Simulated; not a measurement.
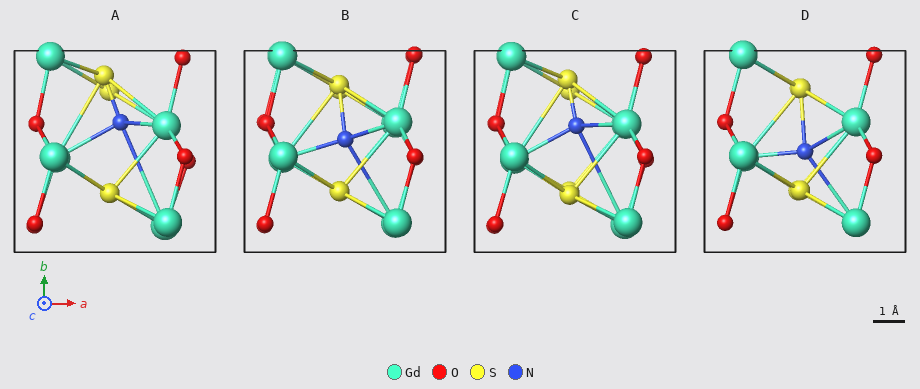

4 geometries from one relaxation of a defect cell of composition Gd$_{8}$S$_{4}$NO$_{8}$, in shuffled order. Style: ball-and-stick. Shown: the cell of the calculation (origin shifted), along the c axis.

Atoms near the defect were shaken at random by about 0.05 Å in each direction, so part of the fall in energy undoes that.

All numbers below come from an electronic-structure code, DFT PBEsol, scalar-relativistic, plane waves, PAW. Settings: plane-wave cutoff 420 eV; k-point mesh 2 × 2 × 2; occupations gaussian; smearing width 0.02 eV; collinear spin; atoms relaxed in a fixed cell; force threshold 0.03 eV/Å; at most 40 steps.

Question: Order the frames from highest to lowest energy.

Answer: D, B, C, A. They are steps 0, 3, 6, 10, at +2.372 eV per cell of the calculation, +1.109 eV per cell of the calculation, +0.207 eV per cell of the calculation relative to the last. After 10 geometry steps the energy has fallen by 2.372 eV per cell of the calculation. Largest force component: 3.8 eV/Å at the start, 0.016 eV/Å at the end. The atom that moves furthest is the N atom (1.00 Å roughly along [1 3 1]). Largest moves by element: N 1.00 Å, S 0.48 Å, O 0.22 Å, Gd 0.13 Å. The cell doesn't change. Among the contacts that change: N–S 2.145 → 3.053 Å, Gd–N 2.891 → 3.693 Å, Gd–N 2.904 → 2.393 Å, N–S 2.092 → 1.630 Å. Among the angles between lasting bonds that change: Gd–N–S 67.5° → 104.6°, Gd–N–S 75.4° → 104.6°, Gd–N–Gd 140.7° → 121.9°. Cost: 41 s on 8 threads of AMD EPYC 9R45 96-Core Processor (Zen 5), on a shared host, peak memory 2.3 GiB.

Limits of the set-up: the k-point mesh may be coarse for a cell with partly filled bands; the periodic images lie only 6.6 Å apart, so the values are limited by the cell's size.
